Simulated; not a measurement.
## Band-structure calculation of Al3GaAs4 (part 2 of 2)

Continued. System: Al3GaAs4 (I-42m, 8 atoms in the cell). Method: DFT, PBE with spin-orbit coupling, plane waves, PAW; cutoff 420 eV, 6×6×6 k-mesh, fixed occupations. The structure was built on a prototype by a generator; it need not be a known phase. The geometry comes from this level: r2SCAN.

Geometry of the input (Å; fractional positions):
```
-2.8380  2.8380  5.6760
2.8380  -2.8380  5.6760
2.8380  2.8380  -5.6760
Al 0.7500  0.2500  0.5000
As 0.1249  0.6247  0.0000
Al 0.5000  0.5000  0.0000
As 0.8751  0.8751  0.4997
Al 0.2500  0.7500  0.5000
As 0.6247  0.1249  -0.0000
Ga 0.0000  0.0000  0.0000
As 0.3753  0.3753  0.5003
```

Output, continued:
```
  k-point 29: bands = ["-28.2758", "-28.2758", "-28.2758", "-28.2758", "-28.2756", "-28.2756", "-28.2754", "-28.2754", "-28.2579", "-28.2579", "-28.2579", "-28.2579", "-28.2578", "-28.2578", "-28.2575", "-28.2575", "-27.5522", "-27.5522", "-27.5519", "-27.5519", "-27.5516", "-27.5516", "-27.5512", "-27.5512", "-27.5406", "-27.5406", "-27.5406", "-27.5406", "-27.5405", "-27.5405", "-27.5404", "-27.5404", "-27.5277", "-27.5277", "-27.5277", "-27.5277", "-27.5274", "-27.5274", "-27.5266", "-27.5266", "-8.0104", "-8.0104", "-8.0095", "-8.0095", "-7.5847", "-7.5847", "-7.5351", "-7.5351", "-7.5341", "-7.5341", "-4.5862", "-4.5862", "-4.4312", "-4.4312", "-3.2436", "-3.2436", "-3.2436", "-3.2436", "0.6817", "0.6817", "1.2315", "1.2315", "3.1567", "3.1567", "3.4980", "3.4980", "4.3843", "4.3843", "4.3875", "4.3875", "4.4904", "4.4904", "4.5102", "4.5102", "5.1964", "5.1964", "5.2613", "5.2613", "5.3378", "5.3378", "5.4193", "5.4193", "8.1783", "8.1783", "8.1841", "8.1841", "8.4291", "8.4291", "9.0873", "9.0873", "9.1764", "9.1764", "9.2467", "9.2467"]
```

File rho_z.tsv:
```
# z_ang	rho[e/angstrom^3]	m_x[e/angstrom^3]	m_y[e/angstrom^3]	m_z[e/angstrom^3]	m_norm[e/angstrom^3]
# format = dft-planar-average/11
# lattice	-2.838002537	2.838002537	5.676041946
# lattice	2.838002537	-2.838002537	5.676041946
# lattice	2.838002537	2.838002537	-5.676041946
# sites	8
# site	13	-0.000000000	2.838002537	2.838020973
# site	33	1.418182218	-1.418182218	4.254739307
# site	13	0.000000000	0.000000000	5.676041946
# site	33	1.418182218	1.418182218	7.097344585
# site	13	2.838002537	-0.000000000	2.838020973
# site	33	-1.418182218	1.418182218	4.254739307
# site	31	0.000000000	0.000000000	0.000000000
# site	33	1.419820319	1.419820319	1.421302639
0.000000	1.188743e0	0.000000e0	0.000000e0	0.000000e0	0.000000e0
0.144827	1.132865e0	0.000000e0	0.000000e0	0.000000e0	0.000000e0
0.289654	9.849208e-1	0.000000e0	0.000000e0	0.000000e0	0.000000e0
0.434481	7.920202e-1	0.000000e0	0.000000e0	0.000000e0	0.000000e0
0.579307	6.030851e-1	0.000000e0	0.000000e0	0.000000e0	0.000000e0
0.724134	4.491647e-1	0.000000e0	0.000000e0	0.000000e0	0.000000e0
0.868961	3.394679e-1	0.000000e0	0.000000e0	0.000000e0	0.000000e0
1.013788	2.685479e-1	0.000000e0	0.000000e0	0.000000e0	0.000000e0
1.158615	2.255297e-1	0.000000e0	0.000000e0	0.000000e0	0.000000e0
1.303442	2.002583e-1	0.000000e0	0.000000e0	0.000000e0	0.000000e0
1.448268	1.856765e-1	0.000000e0	0.000000e0	0.000000e0	0.000000e0
1.593095	1.776847e-1	0.000000e0	0.000000e0	0.000000e0	0.000000e0
1.737922	1.741698e-1	0.000000e0	0.000000e0	0.000000e0	0.000000e0
1.882749	1.743250e-1	0.000000e0	0.000000e0	0.000000e0	0.000000e0
2.027576	1.784274e-1	0.000000e0	0.000000e0	0.000000e0	0.000000e0
2.172403	1.879672e-1	0.000000e0	0.000000e0	0.000000e0	0.000000e0
2.317229	2.061192e-1	0.000000e0	0.000000e0	0.000000e0	0.000000e0
2.462056	2.381279e-1	0.000000e0	0.000000e0	0.000000e0	0.000000e0
2.606883	2.906286e-1	0.000000e0	0.000000e0	0.000000e0	0.000000e0
2.751710	3.690970e-1	0.000000e0	0.000000e0	0.000000e0	0.000000e0
2.896537	4.735803e-1	0.000000e0	0.000000e0	0.000000e0	0.000000e0
3.041364	5.943977e-1	0.000000e0	0.000000e0	0.000000e0	0.000000e0
3.186190	7.109750e-1	0.000000e0	0.000000e0	0.000000e0	0.000000e0
3.331017	7.965566e-1	0.000000e0	0.000000e0	0.000000e0	0.000000e0
3.475844	8.281206e-1	0.000000e0	0.000000e0	0.000000e0	0.000000e0
3.620671	7.965566e-1	0.000000e0	0.000000e0	0.000000e0	0.000000e0
3.765498	7.109750e-1	0.000000e0	0.000000e0	0.000000e0	0.000000e0
3.910325	5.943977e-1	0.000000e0	0.000000e0	0.000000e0	0.000000e0
4.055151	4.735803e-1	0.000000e0	0.000000e0	0.000000e0	0.000000e0
4.199978	3.690970e-1	0.000000e0	0.000000e0	0.000000e0	0.000000e0
4.344805	2.906286e-1	0.000000e0	0.000000e0	0.000000e0	0.000000e0
4.489632	2.381279e-1	0.000000e0	0.000000e0	0.000000e0	0.000000e0
4.634459	2.061192e-1	0.000000e0	0.000000e0	0.000000e0	0.000000e0
4.779286	1.879672e-1	0.000000e0	0.000000e0	0.000000e0	0.000000e0
4.924112	1.784274e-1	0.000000e0	0.000000e0	0.000000e0	0.000000e0
5.068939	1.743250e-1	0.000000e0	0.000000e0	0.000000e0	0.000000e0
5.213766	1.741698e-1	0.000000e0	0.000000e0	0.000000e0	0.000000e0
5.358593	1.776847e-1	0.000000e0	0.000000e0	0.000000e0	0.000000e0
5.503420	1.856765e-1	0.000000e0	0.000000e0	0.000000e0	0.000000e0
5.648247	2.002583e-1	0.000000e0	0.000000e0	0.000000e0	0.000000e0
5.793074	2.255297e-1	0.000000e0	0.000000e0	0.000000e0	0.000000e0
5.937900	2.685479e-1	0.000000e0	0.000000e0	0.000000e0	0.000000e0
6.082727	3.394679e-1	0.000000e0	0.000000e0	0.000000e0	0.000000e0
6.227554	4.491647e-1	0.000000e0	0.000000e0	0.000000e0	0.000000e0
6.372381	6.030851e-1	0.000000e0	0.000000e0	0.000000e0	0.000000e0
6.517208	7.920202e-1	0.000000e0	0.000000e0	0.000000e0	0.000000e0
6.662035	9.849208e-1	0.000000e0	0.000000e0	0.000000e0	0.000000e0
6.806861	1.132865e0	0.000000e0	0.000000e0	0.000000e0	0.000000e0
```

File v_z.tsv:
```
# z_ang	v_es[eV]	v_tot[eV]	b_x[eV]	b_y[eV]	b_z[eV]
# format = dft-planar-average/11
# xc	pbe
# density_cutoff_ev	1680
# datasets	Al=:simpson_from_first_knot:soft	As=:simpson_from_first_knot:soft	Ga=:simpson_from_first_knot:soft
# lattice	-2.838002537	2.838002537	5.676041946
# lattice	2.838002537	-2.838002537	5.676041946
# lattice	2.838002537	2.838002537	-5.676041946
# sites	8
# site	13	-0.000000000	2.838002537	2.838020973
# site	33	1.418182218	-1.418182218	4.254739307
# site	13	0.000000000	0.000000000	5.676041946
# site	33	1.418182218	1.418182218	7.097344585
# site	13	2.838002537	-0.000000000	2.838020973
# site	33	-1.418182218	1.418182218	4.254739307
# site	31	0.000000000	0.000000000	0.000000000
# site	33	1.419820319	1.419820319	1.421302639
0.000000	4.691948e0	-4.961384e0	0.000000e0	0.000000e0	0.000000e0
0.144827	4.673850e0	-4.955639e0	0.000000e0	0.000000e0	0.000000e0
0.289654	4.627078e0	-4.937513e0	0.000000e0	0.000000e0	0.000000e0
0.434481	4.573404e0	-4.898176e0	0.000000e0	0.000000e0	0.000000e0
0.579307	4.546891e0	-4.811028e0	0.000000e0	0.000000e0	0.000000e0
0.724134	4.589179e0	-4.636002e0	0.000000e0	0.000000e0	0.000000e0
0.868961	4.741495e0	-4.339908e0	0.000000e0	0.000000e0	0.000000e0
1.013788	5.031316e0	-3.916411e0	0.000000e0	0.000000e0	0.000000e0
1.158615	5.456191e0	-3.389195e0	0.000000e0	0.000000e0	0.000000e0
1.303442	5.969667e0	-2.807578e0	0.000000e0	0.000000e0	0.000000e0
1.448268	6.482177e0	-2.247463e0	0.000000e0	0.000000e0	0.000000e0
1.593095	6.871620e0	-1.820922e0	0.000000e0	0.000000e0	0.000000e0
1.737922	7.016226e0	-1.652404e0	0.000000e0	0.000000e0	0.000000e0
1.882749	6.866225e0	-1.793977e0	0.000000e0	0.000000e0	0.000000e0
2.027576	6.479495e0	-2.180295e0	0.000000e0	0.000000e0	0.000000e0
2.172403	5.977543e0	-2.686535e0	0.000000e0	0.000000e0	0.000000e0
2.317229	5.481431e0	-3.207551e0	0.000000e0	0.000000e0	0.000000e0
2.462056	5.083533e0	-3.673217e0	0.000000e0	0.000000e0	0.000000e0
2.606883	4.832952e0	-4.035552e0	0.000000e0	0.000000e0	0.000000e0
2.751710	4.731046e0	-4.268813e0	0.000000e0	0.000000e0	0.000000e0
2.896537	4.744301e0	-4.380059e0	0.000000e0	0.000000e0	0.000000e0
3.041364	4.822995e0	-4.408861e0	0.000000e0	0.000000e0	0.000000e0
3.186190	4.917899e0	-4.403470e0	0.000000e0	0.000000e0	0.000000e0
3.331017	4.990489e0	-4.394837e0	0.000000e0	0.000000e0	0.000000e0
3.475844	5.017287e0	-4.391899e0	0.000000e0	0.000000e0	0.000000e0
3.620671	4.990489e0	-4.394837e0	0.000000e0	0.000000e0	0.000000e0
3.765498	4.917899e0	-4.403470e0	0.000000e0	0.000000e0	0.000000e0
3.910325	4.822995e0	-4.408861e0	0.000000e0	0.000000e0	0.000000e0
4.055151	4.744301e0	-4.380059e0	0.000000e0	0.000000e0	0.000000e0
4.199978	4.731046e0	-4.268813e0	0.000000e0	0.000000e0	0.000000e0
4.344805	4.832952e0	-4.035552e0	0.000000e0	0.000000e0	0.000000e0
4.489632	5.083533e0	-3.673217e0	0.000000e0	0.000000e0	0.000000e0
4.634459	5.481431e0	-3.207551e0	0.000000e0	0.000000e0	0.000000e0
4.779286	5.977543e0	-2.686535e0	0.000000e0	0.000000e0	0.000000e0
4.924112	6.479495e0	-2.180295e0	0.000000e0	0.000000e0	0.000000e0
5.068939	6.866225e0	-1.793977e0	0.000000e0	0.000000e0	0.000000e0
5.213766	7.016226e0	-1.652404e0	0.000000e0	0.000000e0	0.000000e0
5.358593	6.871620e0	-1.820922e0	0.000000e0	0.000000e0	0.000000e0
5.503420	6.482177e0	-2.247463e0	0.000000e0	0.000000e0	0.000000e0
5.648247	5.969667e0	-2.807578e0	0.000000e0	0.000000e0	0.000000e0
5.793074	5.456191e0	-3.389195e0	0.000000e0	0.000000e0	0.000000e0
5.937900	5.031316e0	-3.916411e0	0.000000e0	0.000000e0	0.000000e0
6.082727	4.741495e0	-4.339908e0	0.000000e0	0.000000e0	0.000000e0
6.227554	4.589179e0	-4.636002e0	0.000000e0	0.000000e0	0.000000e0
6.372381	4.546891e0	-4.811028e0	0.000000e0	0.000000e0	0.000000e0
6.517208	4.573404e0	-4.898176e0	0.000000e0	0.000000e0	0.000000e0
6.662035	4.627078e0	-4.937513e0	0.000000e0	0.000000e0	0.000000e0
6.806861	4.673850e0	-4.955639e0	0.000000e0	0.000000e0	0.000000e0
```

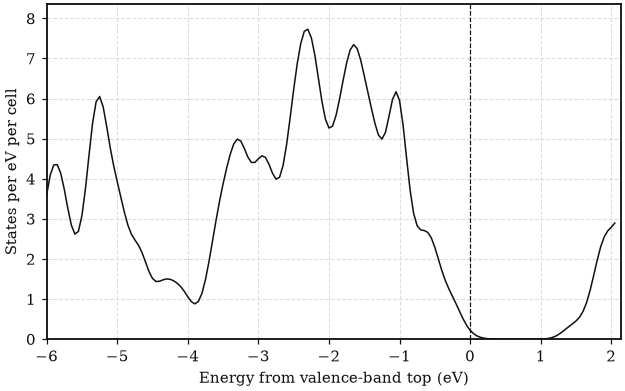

Figure 1. Density of states (the curve is built from the levels of the k mesh with Gaussians 0.3 eV wide, which also blur the band edges), with energies from the valence-band top. There is a gap of 1.37 eV on the k-point mesh. The curves stop near 2.1 eV above the Fermi level, where the computed bands end. Small ripples come from the finite k-point mesh.

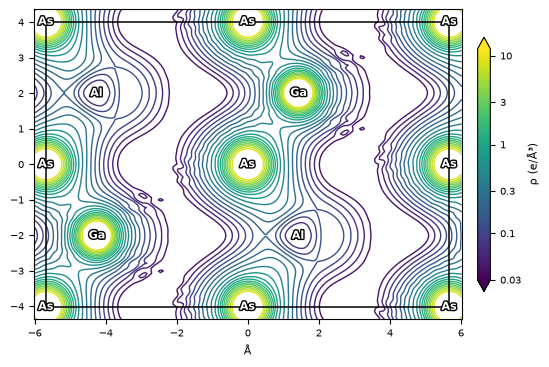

Figure 2. Valence electron density on the (110) plane of the conventional cell. The section cuts through As, Al and Ga sites. Al–As (2.46 Å): ρ is about 0.48 e/Å³ halfway. Ga–As (2.46 Å): ρ at the midpoint is about 0.49 e/Å³. Away from the nuclei the density in this plane falls to 0.009 e/Å³ at its lowest. The plotted fields are those of the smooth pseudo-waves, so they aren't physical inside the PAW spheres.

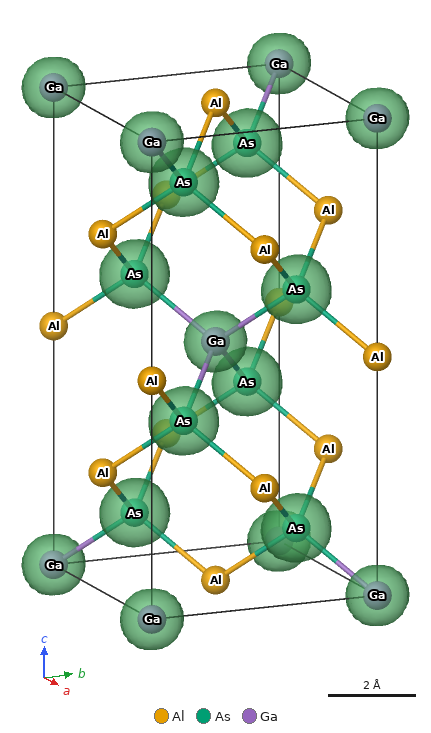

Figure 3. Isosurface of the valence pseudo-density at 1 e/Å³ (green), seen slightly off an axis. Sticks mark near contacts. The outline is the cell set on symmetry axes. At this value the density breaks into separate islands; it holds about 65 % of the electrons treated as valence (semicore included). It is pinched off along the Al–As (2.46 Å) and Ga–As (2.46 Å) contacts. On the grid the lowest density along these lines, outside the cores, is 0.36 e/Å³ (Al–As, 2.46 Å) and 0.46 e/Å³ (Ga–As, 2.46 Å).

Summary:

- outcome: converged
- space group (tolerance 0.01 Å): I-42m (121)
- electrons treated: 82
- free energy: −24824.2428 eV
- Fermi energy: 6.808 eV
- gap on the k-point mesh: 1.37 eV
- net moment of the cell: 0.00 μB
- integrated absolute moment: 0.00 μB
- pressure: 2.10 GPa
- largest force (length of the vector): 0.050 eV/Å
- hardware: 4 threads of Arm Neoverse V1, 24 GiB of memory available, shared host
- wall time: 76 s (CPU time 5.1 min)
- peak memory: 2.1 GiB
